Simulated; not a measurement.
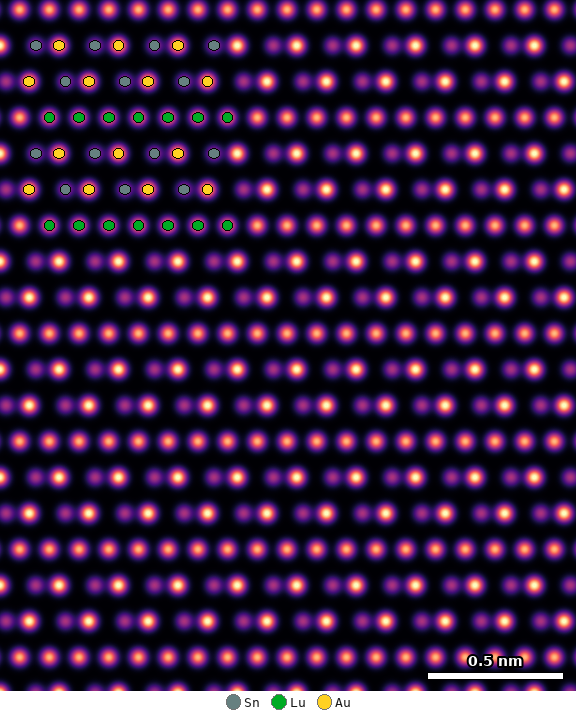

Z-contrast image of LuSnAu (P6_3mc, No. 186) along [102]. The image is simulated as a sum over atoms of Z^1.7, blurred by a 0.52 Å probe (no channelling). Model: coordinates from a relaxation with the program, DFT, PAW plane waves, pbe; the starting structure was generated, so it need not be a known form of this composition.

Coloured dots in one corner mark the columns of the model.

Interpret the image.

Answer. The columns repeat on a rectangular net of 2.23 × 4.04 Å (plane group pg). The brightest columns hold 1 Au per repeat; in falling brightness follow 1 Lu (about 85 %), 1 Sn (about 45 %). Brightness is counted from the darkest point of the image. The closest visible columns (Sn and Au) are 0.87 Å apart in projection. Along the beam the structure repeats every 15.48 Å (by the cell; the image doesn't show it).

Timing: the run behind this (6 atoms in its input) needed 2 min of wall time on 2 threads of Intel Xeon Platinum 8375C (Ice Lake). The host was shared with other jobs. The program was a development build.
